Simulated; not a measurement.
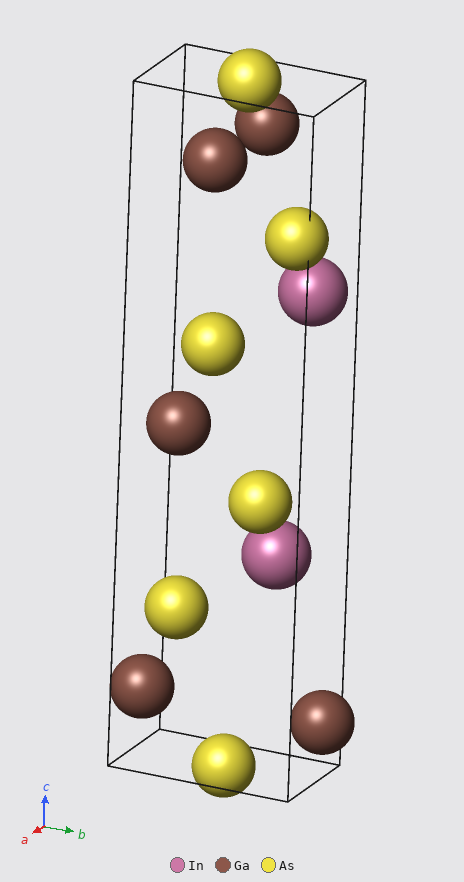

The image is a spheres-only drawing of a crystal, viewed slightly off an axis. The box is the cell (the run's own, in a reduced setting); atoms on or close to its faces, edges and corners are drawn wherever they repeat.

```xyz
10
Lattice="0.0000 -4.1784 0.0000 4.1784 0.0000 0.0000 -2.0892 2.0892 14.8840" Properties=species:S:1:pos:R:3 pbc="T T T"
In    2.0892    0.0000   10.4622
In    2.0892    0.0000    4.4218
Ga    0.0000   -2.0892    7.4420
Ga    0.0000   -2.0892    1.4043
Ga    0.0000   -2.0892   13.4798
As    2.0892   -2.0892   12.0886
As    0.0000    0.0000    8.8350
As    2.0892   -2.0892    6.0490
As    0.0000    0.0000    2.7955
As    2.0892   -2.0892    0.0000
```

All computed values are from the program, DFT PBE, scalar-relativistic, plane waves, PAW. Settings: E_cut = 420 eV, k-points about 0.18 Å⁻¹ apart, Gaussian smearing of 0.1 eV, no spin polarisation.

> How charged are the atoms, by the Bader scheme?

In +0.73 e; Ga +0.67 e; As -0.71 to -0.66 e.

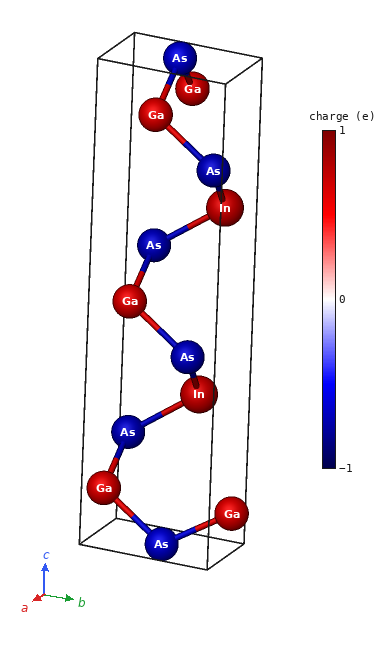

The atoms coloured by those charges.

The structure was taken from a structure type filled with these elements by a generator (whether the compound takes this form wasn't checked). Earlier steps of the study, as a rule a relaxation of our own, may have changed the cell and positions, so they can lie some per cent off the listed ones. A calculation with the program used it as input.

The PBE single point behind this (10 atoms in its input) took 3.7 min of wall time on 4 threads of Intel Xeon 6975P-C (Granite Rapids), with a peak memory of 4.6 GiB. The command was `dft run input.yaml --threads 4 --pin off --max-ram 8192MiB --backend cpu --events-out ev --progress --plain --runs-dir out`. The host was shared with other jobs. The program was a development build.
